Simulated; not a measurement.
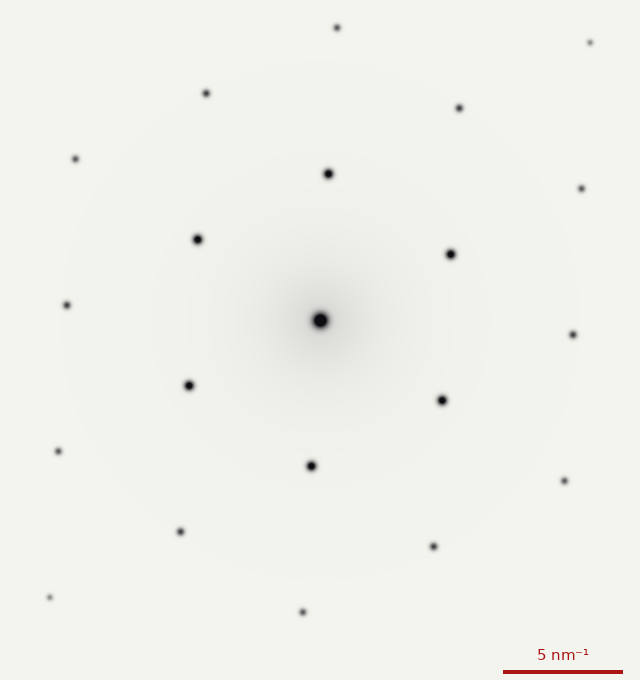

The pattern is a kinematic simulation for 200 kV electrons (no multiple scattering; isotropic B = 0.8 Å²).

It belongs to Ni, space group Pm-3m (No. 221), a = 2.290 Å. Structure: the geometry relaxed with DFT, r2SCAN, plane waves (500 eV) with PAW, scalar-relativistic; the starting structure was generated, so it need not be a known form of this composition.

```
Ni
1.0
     2.29047    0.00000    0.00000
     0.00000    2.29047    0.00000
     0.00000    0.00000    2.29047
Ni
1
Direct
  0.00000 0.00000 0.00000
```

Determine the zone axis from the geometry of the pattern.

Answer. The spots form a hexagonal net with both shortest vectors at d = 1.62 Å, 60.0° apart. They index as -1 1 0 and -1 0 1, so the zone axis is [111] (or an equivalent direction of <111>).

List the strongest reflections.

Answer. Strongest reflections with d > 0.80 Å, one of each family (|F|² from tabulated Gaussian fits of the electron scattering factors, times a small damping for the curvature of the Ewald sphere):

```
    hkl  d (Å)  I (strongest = 100)
 1 0 -1  1.620                  100
2 -1 -1  0.935                   22
 2 0 -2  0.810                   13
```

The r2SCAN relaxation behind this (2 atoms in its input) took 72 s of wall time on one thread of Intel Xeon Platinum 8259CL (Skylake/Cascade Lake). Launch command: `dft run input.yaml --threads 1 --pin off --max-ram 3584MiB --backend cpu --events-out ev --progress --plain --runs-dir out`. The host was shared, and the program was a development build.
